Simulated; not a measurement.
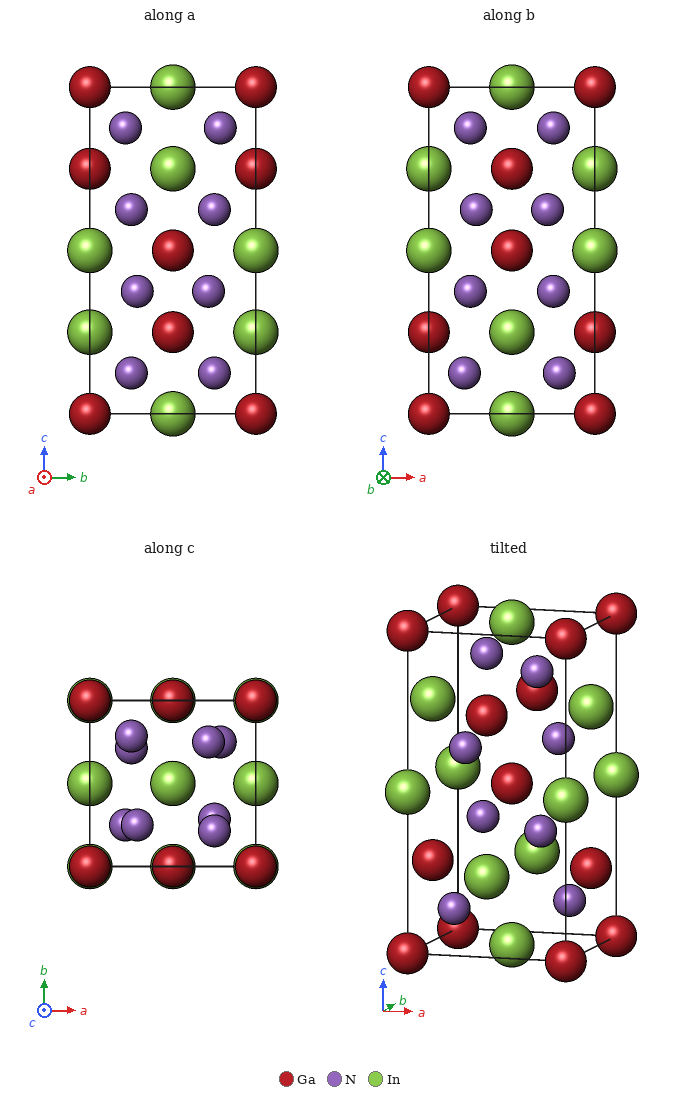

The image is a spheres-only drawing of a crystal, viewed along the a axis, along the b axis, along the c axis and slightly off an axis. Atoms at the boundary of the conventional unit cell (the box) are drawn once for each face, edge or corner they touch.

Lattice parameters: a = 4.8176 Å, b = 4.8176 Å, c = 9.4788 Å, α = 90.000°, β = 90.000°, γ = 90.000°.

Q: Transcribe the picture into a CIF in P1 with every atom of the cell, with free fractional coordinates to two decimals.

A:
```cif
data_structure
_symmetry_space_group_name_H-M 'P 1'
_symmetry_Int_Tables_number 1
_cell_length_a 4.8176
_cell_length_b 4.8176
_cell_length_c 9.4788
_cell_angle_alpha 90.000
_cell_angle_beta 90.000
_cell_angle_gamma 90.000
_cell_volume 220.00
loop_
_atom_site_label
_atom_site_type_symbol
_atom_site_fract_x
_atom_site_fract_y
_atom_site_fract_z
_atom_site_occupancy
Ga1 Ga 0.00 0.00 0.00 1
N1 N 0.21 0.25 0.1250 1
Ga2 Ga 0.00 0.50 0.25 1
N2 N 0.25 0.71 0.3750 1
In1 In 0.50 0.50 0.00 1
N3 N 0.79 0.75 0.1250 1
In2 In 0.50 0.00 0.25 1
N4 N 0.75 0.29 0.3750 1
Ga3 Ga 0.50 0.50 0.50 1
N5 N 0.71 0.75 0.6250 1
Ga4 Ga 0.50 0.00 0.75 1
N6 N 0.75 0.21 0.8750 1
In3 In 0.00 0.00 0.50 1
N7 N 0.29 0.25 0.6250 1
In4 In 0.00 0.50 0.75 1
N8 N 0.25 0.79 0.8750 1
```

The structure comes from a structure type filled with these elements by a generator (whether the compound takes this form wasn't checked). What is shown is the relaxed result from DFT, PBE, plane waves, PAW.

Cost: the PBE relaxation behind this (8 atoms in its input) took 29 s of wall time on 4 threads of Intel Xeon 6975P-C (Granite Rapids), with a peak memory of 0.64 GiB. Command: `dft run input.yaml --threads 4 --pin off --max-ram 6451MiB --backend cpu --events-out ev --progress --plain --runs-dir out`. The host was shared with other jobs. The program was a development build.
